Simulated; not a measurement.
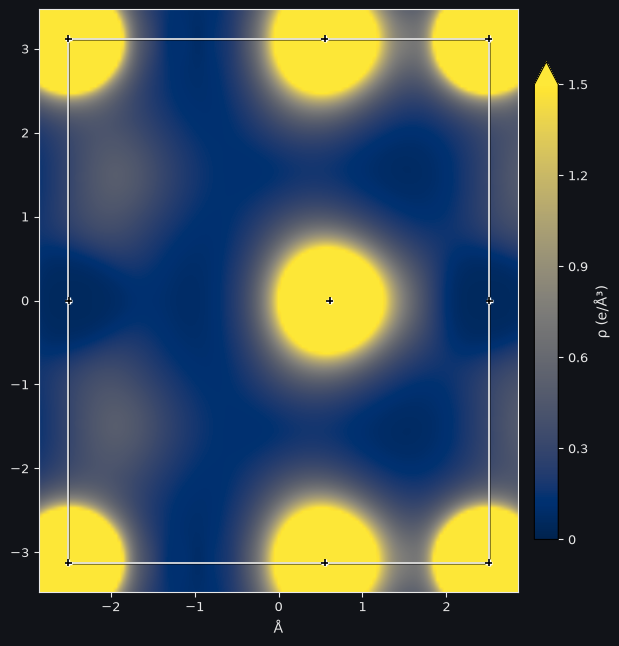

The valence charge density (pseudo) on a plane through atoms (crosses mark nuclei in the plane).

Level of theory: DFT PBEsol, scalar-relativistic, plane waves, PAW.

Candidates:
A. AlN, a = 3.11 Å, b = 3.11 Å, c = 4.98 Å, α = 90.00°, β = 90.00°, γ = 120.00°. Space group P6₃mc; a generated structure, not necessarily the stable one.
B. ScGa7N8, a = 6.45 Å, b = 6.45 Å, c = 5.21 Å, α = 90.00°, β = 90.00°, γ = 120.00°. Space group P3m1; a generated structure, not necessarily the stable one.
C. Al7GaN8, a = 6.24 Å, b = 6.24 Å, c = 5.01 Å, α = 90.00°, β = 90.00°, γ = 120.00°. Space group P3m1; a generated structure, not necessarily the stable one.

### Which system is this?

Candidate C: Al7GaN8 on the (11̄0) plane of the conventional cell, which holds Ga, Al and N. Al–N (1.90 Å): ρ is about 0.67 e/Å³ halfway. Ga–N (1.96 Å): ρ at the midpoint is about 0.74 e/Å³.

Run times: 3 timed runs behind this (inputs of 4 to 16 atoms) needed 6.3 s to 2 min of wall time each, on 2 to 4 threads of AMD EPYC (Zen 3) or Intel Xeon at 2.7 GHz. Of these: PBEsol cell relaxation, 2 min on 4 threads. The hosts were shared, and the program was a development build.
